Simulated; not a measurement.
## Single-point calculation, with input and output: YbCuAs₂ (part 1 of 2)

The run: single-point calculation of YbCuAs₂ (P4/nmm, 8 atoms in the cell). Method and program: DFT PBE, scalar-relativistic, plane waves, PAW, spin-polarised.

The structure was built on a prototype by a generator; it need not be a known phase. It belongs to a series of runs on one base structure; here: started with a moment on Ce or Yb. Figures and captions count atoms from 1; the log counts them from 0 in places.

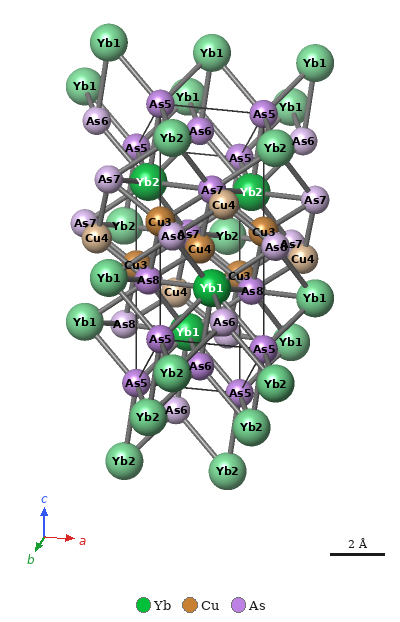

Fig. 1: The input geometry (ball-and-stick view of the cell of the calculation, seen at an oblique angle; neighbours outside the cell are drawn fainter; atoms are numbered from 1 in the order of the input). An atom can appear more than once, as a periodic image.

Input:
```yaml
crystal:
  lattice:
    - [3.9434761534, 0.0, 0.0]
    - [0.0, 3.9434761534, 0.0]
    - [0.0, 0.0, 9.6775808483]
  atoms:
    - { symbol: Yb, position: [0.5, 0.0, 0.2385028513], spin: 1.0 }
    - { symbol: Yb, position: [0.0, 0.5, 0.7614971487], spin: 1.0 }
    - { symbol: Cu, position: [0.0, 0.0, 0.5] }
    - { symbol: Cu, position: [0.5, 0.5, 0.5] }
    - { symbol: As, position: [0.0, 0.0, 0.0] }
    - { symbol: As, position: [0.5, 0.5, 0.0] }
    - { symbol: As, position: [0.5, 0.0, 0.6568747031] }
    - { symbol: As, position: [0.0, 0.5, 0.3431252969] }
basis:
  ecutwfc: 420
kpoints:
  mp_grid: { grid: [4, 4, 2] }
hamiltonian:
  xc: pbe
scf:
  occupations: { method: gaussian, width: 0.1 }
  lower_state_search: "off"
output:
  forces: true
  stress: true
  eigenvalues: true
  populations: true
  hubbard: { sites: [{ species: Yb, l: f }] }
magnetization:
  spin_polarized: true
```

Hardware: 8 threads of Arm Neoverse V2, 24 GiB of memory available, shared host.

Command:
```bash
dft run input.yaml --threads 8 --pin off --max-ram 14336MiB --backend cpu --events-out ev --progress --plain --runs-dir out
```

What the program printed:
```
Yb: projections on atomic orbitals take those of the free atom [Kr 4d10] 4f14 5s2 5p6 5d0 6s2, of charge +0.00 (hamiltonian.pseudopotentials.projection_atoms); the dataset's partial waves leave at most 1.5e-4 of an orbital's norm unspanned inside its sphere
Engine: dft, aarch64-unknown-linux-gnu
Pseudopotentials: kind: paw
Pseudopotential: Yb, paw, valence charge 24, recommended cutoff 420 eV (normal), Yb.paw
Pseudopotential: Cu, paw, valence charge 19, recommended cutoff 420 eV (normal), Cu.paw
Pseudopotential: As, paw, valence charge 15, recommended cutoff 420 eV (normal), As.paw
Functional definition: PBE
  parameter kappa = 0.804
  parameter beta = 0.06672455060314922
  exchange = pbe_x(kappa = kappa, mu = beta*pi^2/3)
  correlation = pbe_c(beta = beta)
Crystal: 8 atoms, lattice volume = 150.496 Å³
Basis set: ecut = 420 eV, 2961 PW (Γ), exchange–correlation on 54×54×144 points (8 copies of the dense FFT grid, shifted against one another)
Bands: 89, of which v1, the nominal top of the filled ones, is band 73 counted from 1 (72 counted from 0)
Symmetry: 16 space group operations
Space group: P4/nmm (ITA 129), of the structure as read, at distance tolerance 5.3e-5 Å
Magnetic group: BNS 129.411 (UNI 1071), of the structure as read, at distance tolerance 5.3e-5 Å
k-points: 12 of 32
Non-local potential: Yb, projectors of the file, l = 0: 3, l = 1: 2, l = 2: 2, l = 3: 3
Non-local potential: Cu, projectors of the file, l = 0: 3, l = 1: 2, l = 2: 3, l = 3: 1
Non-local potential: As, projectors of the file, l = 0: 2, l = 1: 2, l = 2: 3, l = 3: 1
PAW form: soft (Blöchl's): semilocal exchange-correlation on the pseudo side does not see the compensation charge
PAW one-centre angular grid: Yb, 590 points (default); XC on 64 Gauss nodes
PAW one-centre angular grid: Cu, 590 points (default); XC on 64 Gauss nodes
PAW one-centre angular grid: As, 590 points (default); XC on 64 Gauss nodes
Initial density: superposition of atomic densities (chi_scale 0.1, normalization cell)
Starting moments: Σ|m| = 2 μB on 2 of 8 sites
Initial wavefunctions: pseudopotential atomic-orbital guess
Functional: x = pbe(κ = 0.804, μ = 0.2195149727645171), c = pbe(β = 0.06672455060314922)
SCF iter   1: F=—  HF=-60274.674592 eV  |F-HF|=—  |Δ(HF+E_count)|=         —  Δρ=1.21e-1 (↑1.12e-1 ↓1.21e-1)  dr2=7.54e1  dr2_m=1.62e0  M=0.332 μB ∫|m|=0.379 μB  β_m=0.30  ethr=3.10e-3  ⟨swp⟩=5.2  Hψ=8548  notcnv=0  defer=10
preconditioner: auto → Kerker (q_TF=auto, 2.715 Å⁻¹)  [metal: Δε(μ)=0.001 eV  Ē_g=9.527 eV  σ=0.100 eV  W_gap=0.00  n_scr=56 (ndim 8)  ℏωp=28.1 eV  f_vac=0.000  D(μ)=13.44/eV (n_scr^D=168)]
spin=Collinear: Kerker preconditioning applied to the charge; magnetization (m = ρ↑ − ρ↓) channel mixes plain (no charge-response kernel on spin).
SCF iter   2: F=—  HF=-60274.842918 eV  |F-HF|=—  |Δ(HF+E_count)|=   1.68e-1  Δρ=1.19e-1 (↑5.71e-2 ↓1.19e-1)  dr2=3.56e1  dr2_m=2.28e0  M=2.500 μB ∫|m|=2.560 μB  β_m=1.00  ethr=3.10e-3  ⟨swp⟩=3.8  Hψ=5735  notcnv=0  defer=192
SCF iter   3: F=—  HF=-60272.725972 eV  |F-HF|=—  |Δ(HF+E_count)|=    2.12e0  Δρ=1.04e-1 (↑3.15e-2 ↓1.04e-1)  dr2=8.21e0  dr2_m=6.11e0  M=0.095 μB ∫|m|=0.209 μB  β_m=0.30  ethr=3.10e-3  ⟨swp⟩=3.5  Hψ=5408  notcnv=0  defer=184
SCF iter   4: F=—  HF=-60270.117417 eV  |F-HF|=—  |Δ(HF+E_count)|=    2.61e0  Δρ=3.61e-2 (↑3.50e-2 ↓3.61e-2)  dr2=5.21e-1  dr2_m=1.64e0  M=0.545 μB ∫|m|=0.577 μB  β_m=0.30  ethr=3.10e-3  ⟨swp⟩=3.1  Hψ=3795  notcnv=0  defer=202
SCF iter   5: F=—  HF=-60270.214739 eV  |F-HF|=—  |Δ(HF+E_count)|=   9.73e-2  Δρ=2.76e-2 (↑2.76e-2 ↓6.52e-3)  dr2=9.93e-1  dr2_m=3.32e-1  M=0.910 μB ∫|m|=0.921 μB  β_m=0.30  ethr=3.57e-4  ⟨swp⟩=2.8  Hψ=4503  notcnv=0  defer=198
SCF iter   6: F=—  HF=-60270.377642 eV  |F-HF|=—  |Δ(HF+E_count)|=   1.63e-1  Δρ=4.86e-2 (↑1.23e-2 ↓4.86e-2)  dr2=1.98e0  dr2_m=1.25e0  M=0.155 μB ∫|m|=0.205 μB  β_m=0.30  ethr=3.57e-4  ⟨swp⟩=2.6  Hψ=3465  notcnv=0  defer=198
SCF iter   7: F=—  HF=-60270.291139 eV  |F-HF|=—  |Δ(HF+E_count)|=   8.65e-2  Δρ=2.77e-2 (↑1.22e-2 ↓2.77e-2)  dr2=5.37e-1  dr2_m=4.96e-1  M=0.227 μB ∫|m|=0.262 μB  β_m=0.30  ethr=3.57e-4  ⟨swp⟩=2.2  Hψ=2993  notcnv=0  defer=201
SCF iter   8: F=—  HF=-60270.268457 eV  |F-HF|=—  |Δ(HF+E_count)|=   2.27e-2  Δρ=1.69e-2 (↑1.01e-2 ↓1.69e-2)  dr2=1.01e-1  dr2_m=2.46e-1  M=0.234 μB ∫|m|=0.259 μB  β_m=0.30  ethr=3.57e-4  ⟨swp⟩=1.3  Hψ=1953  notcnv=0  defer=201
SCF iter   9: F=—  HF=-60270.267690 eV  |F-HF|=—  |Δ(HF+E_count)|=   7.67e-4  Δρ=1.02e-2 (↑1.02e-2 ↓7.26e-3)  dr2=1.34e-2  dr2_m=1.05e-1  M=0.269 μB ∫|m|=0.284 μB  β_m=0.30  ethr=6.94e-5  ⟨swp⟩=2.2  Hψ=2904  notcnv=0  defer=201
SCF iter  10: F=—  HF=-60270.283243 eV  |F-HF|=—  |Δ(HF+E_count)|=   1.56e-2  Δρ=9.85e-3 (↑9.85e-3 ↓2.34e-3)  dr2=8.95e-2  dr2_m=4.82e-2  M=0.281 μB ∫|m|=0.292 μB  β_m=0.30  ethr=9.17e-6  ⟨swp⟩=2.0  Hψ=3864  notcnv=0  defer=198
SCF iter  11: F=—  HF=-60270.284419 eV  |F-HF|=—  |Δ(HF+E_count)|=   1.18e-3  Δρ=7.05e-3 (↑7.05e-3 ↓4.14e-3)  dr2=1.56e-2  dr2_m=4.22e-2  M=0.228 μB ∫|m|=0.240 μB  β_m=0.30  ethr=9.17e-6  ⟨swp⟩=1.9  Hψ=2704  notcnv=0  defer=198
SCF iter  12: F=—  HF=-60270.285102 eV  |F-HF|=—  |Δ(HF+E_count)|=   6.83e-4  Δρ=5.63e-3 (↑4.63e-3 ↓5.63e-3)  dr2=2.01e-3  dr2_m=3.61e-2  M=0.181 μB ∫|m|=0.193 μB  β_m=0.30  ethr=9.17e-6  ⟨swp⟩=1.5  Hψ=1986  notcnv=0  defer=198
Mixer restart at iter 12: flushing history
spin-set hold released at iteration 12 (site moments contracting): the magnetisation degrees of freedom join the quasi-Newton model from the next iteration; the mixer history was flushed
SCF iter  13: F=—  HF=-60270.287162 eV  |F-HF|=—  |Δ(HF+E_count)|=   2.06e-3  Δρ=4.47e-3 (↑4.47e-3 ↓3.48e-3)  dr2=1.56e-3  dr2_m=2.18e-2  M=0.168 μB ∫|m|=0.177 μB  β_m=0.65  ethr=1.38e-6  ⟨swp⟩=2.0  Hψ=3405  notcnv=0  defer=198
SCF iter  14: F=—  HF=-60270.342550 eV  |F-HF|=—  |Δ(HF+E_count)|=   5.54e-2  Δρ=1.37e-2 (↑6.47e-3 ↓1.37e-2)  dr2=5.91e-1  dr2_m=1.95e-2  M=0.057 μB ∫|m|=0.066 μB  β_m=0.20  ethr=1.07e-6  ⟨swp⟩=3.2  Hψ=4261  notcnv=0  defer=198  recentre
SCF iter  15: F=—  HF=-60270.289371 eV  |F-HF|=—  |Δ(HF+E_count)|=   5.32e-2  Δρ=2.73e-3 (↑2.42e-3 ↓2.73e-3)  dr2=3.93e-4  dr2_m=9.11e-3  M=0.111 μB ∫|m|=0.118 μB  β_m=0.36  ethr=1.07e-6  ⟨swp⟩=3.2  Hψ=4821  notcnv=0  defer=198
SCF iter  16: F=—  HF=-60270.290711 eV  |F-HF|=—  |Δ(HF+E_count)|=   1.34e-3  Δρ=4.47e-4 (↑4.27e-4 ↓4.47e-4)  dr2=8.08e-4  dr2_m=6.72e-6  M=0.022 μB ∫|m|=0.025 μB  β_m=0.44  ethr=2.69e-7  ⟨swp⟩=2.7  Hψ=3948  notcnv=0  defer=198
SCF iter  17: F=—  HF=-60270.290754 eV  |F-HF|=—  |Δ(HF+E_count)|=   4.28e-5  Δρ=5.39e-4 (↑1.31e-4 ↓5.39e-4)  dr2=4.51e-4  dr2_m=6.78e-5  M=0.010 μB ∫|m|=0.011 μB  β_m=0.72  ethr=2.69e-7  ⟨swp⟩=2.0  Hψ=3634  notcnv=0  defer=198
SCF iter  18: F=—  HF=-60270.291198 eV  |F-HF|=—  |Δ(HF+E_count)|=   4.44e-4  Δρ=8.79e-4 (↑7.94e-4 ↓8.79e-4)  dr2=4.13e-3  dr2_m=2.77e-6  M=0.002 μB ∫|m|=0.002 μB  β_m=0.74  ethr=2.69e-7  ⟨swp⟩=2.0  Hψ=3515  notcnv=0  defer=198  recentre
SCF iter  19: F=—  HF=-60270.290966 eV  |F-HF|=—  |Δ(HF+E_count)|=   2.32e-4  Δρ=3.57e-4 (↑1.02e-4 ↓3.57e-4)  dr2=3.22e-4  dr2_m=2.50e-5  M=-0.007 μB ∫|m|=0.007 μB  β_m=0.54  ethr=2.69e-7  ⟨swp⟩=2.0  Hψ=2895  notcnv=0  defer=198
SCF iter  20: F=—  HF=-60270.290952 eV  |F-HF|=—  |Δ(HF+E_count)|=   1.40e-5  Δρ=1.39e-4 (↑1.39e-4 ↓3.11e-5)  dr2=3.69e-5  dr2_m=4.66e-6  M=-0.002 μB ∫|m|=0.002 μB  β_m=0.77  ethr=2.20e-7  ⟨swp⟩=1.8  Hψ=2384  notcnv=0  defer=198
SCF iter  21: F=—  HF=-60270.290949 eV  |F-HF|=—  |Δ(HF+E_count)|=   3.39e-6  Δρ=3.17e-5 (↑1.83e-5 ↓3.17e-5)  dr2=5.54e-7  dr2_m=7.83e-7  M=0.001 μB ∫|m|=0.001 μB  β_m=0.73  ethr=2.53e-8  ⟨swp⟩=1.9  Hψ=2969  notcnv=0  defer=198
iter 22 did not close the SCF: its close was put off for a magnetic moment that had not settled (scf_convergence_deferred on its scf_iter line)
SCF iter  22: F=-60270.290949 eV  HF=-60270.290949 eV  |F-HF|=6.29e-8  |Δ(HF+E_count)|=   1.06e-7  Δρ=5.39e-6 (↑5.39e-6 ↓4.00e-6)  dr2=8.70e-8  dr2_m=1.57e-8  M=0.000 μB ∫|m|=0.000 μB  β_m=0.79  ethr=6.85e-11  ⟨swp⟩=10.7  Hψ=13257  notcnv=0
iter 23 did not close the SCF: its close was put off for a magnetic moment that had not settled (scf_convergence_deferred on its scf_iter line)
SCF iter  23: F=-60270.290949 eV  HF=-60270.290949 eV  |F-HF|=3.67e-8  |Δ(HF+E_count)|=   1.90e-9  Δρ=1.77e-6 (↑1.16e-6 ↓1.77e-6)  dr2=3.48e-8  dr2_m=6.85e-10  M=0.000 μB ∫|m|=0.000 μB  β_m=0.79  ethr=5.96e-11  ⟨swp⟩=2.9  Hψ=8341  notcnv=0
SCF iter  24: F=-60270.290949 eV  HF=-60270.290949 eV  |F-HF|=2.92e-8  |Δ(HF+E_count)|=  9.09e-10  Δρ=1.83e-6 (↑1.75e-6 ↓1.83e-6)  dr2=3.37e-8  dr2_m=1.37e-11  M=0.000 μB ∫|m|=0.000 μB  ethr=2.38e-11  ⟨swp⟩=2.5  Hψ=7345  notcnv=0
WARN: the starting moments were not kept: the SCF closed with an absolute magnetisation of 1.5e-5 μB, where they sum to 2 μB in size (2 sites). That is at most 0.1 of that sum. Measured as dr2_m measures the in/out step, that magnetisation stands 8.4e-11 eV from none, at or under the dr2_threshold of 1.0e-7 eV: it is no larger than a step whose dr2_m would equal this threshold. The system may hold no moment; this SCF shows only that its start led to no more than that. To try another start: raise the starting moments (crystal.atoms[].spin, magnetization.per_species, magnetization.initial_magnetization, or on a non-collinear deck that types none of these the spinor_matrix: blocks that start its atoms; where the total moment is fixed, keep their sum and leave initial_magnetization as it is; typed ones take the place of any that the run laid by itself, positive ones on a crystal's lanthanoids without a Hubbard term where scf.initial_density.shell_occupations: [] is typed) or, if the notice of its spin-set hold's release reads "site moments contracting" or "site moments show no strong build", lengthen the hold (scf.mixing.spin_hold: { on: { confirm: 4 } }). Each may lead to a state that holds a moment. A second SCF, from the converged charge density, with the starting moments and any scf.initial_density.shell_occupations laid on it anew, would have followed, and was not run: the deck does not ask for one (magnetization.retry_lost_moments is false, the default). To let it run, set magnetization.retry_lost_moments: true and run the deck again, where that key's refused combinations let it; where memory then withholds it, that run's warning says so.
SCF 1 converged in 24 iterations: F = -60270.290949 eV  dr2 = 3.37e-8
  greatest PAW one-centre occupation: 1.000 electrons in one spin orbital (limit 2), on the Cu atom at site 3 (counted from 0), in its partial waves of l = 0
```

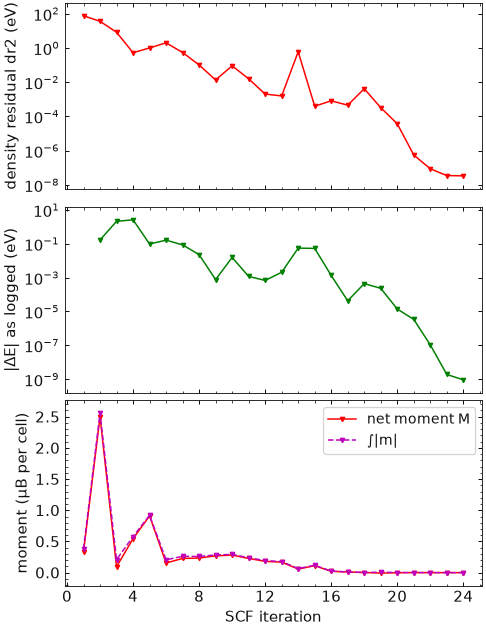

Fig. 2: Convergence of the self-consistent field: density residual dr2, size of the energy change and magnetic moment against the SCF iteration. The residual falls unevenly and jumps up by a factor of two or more 4 times on the way down. The net moment goes from 0.3 to 0.0 μB per cell, with excursions between 0.0 and 2.5 on the way, and ∫|m| falls to zero.

The PBE single point behind this (8 atoms in its input) took 8.2 s of wall time on 8 threads of Arm Neoverse V2. The machine was shared, and the program was a development build.
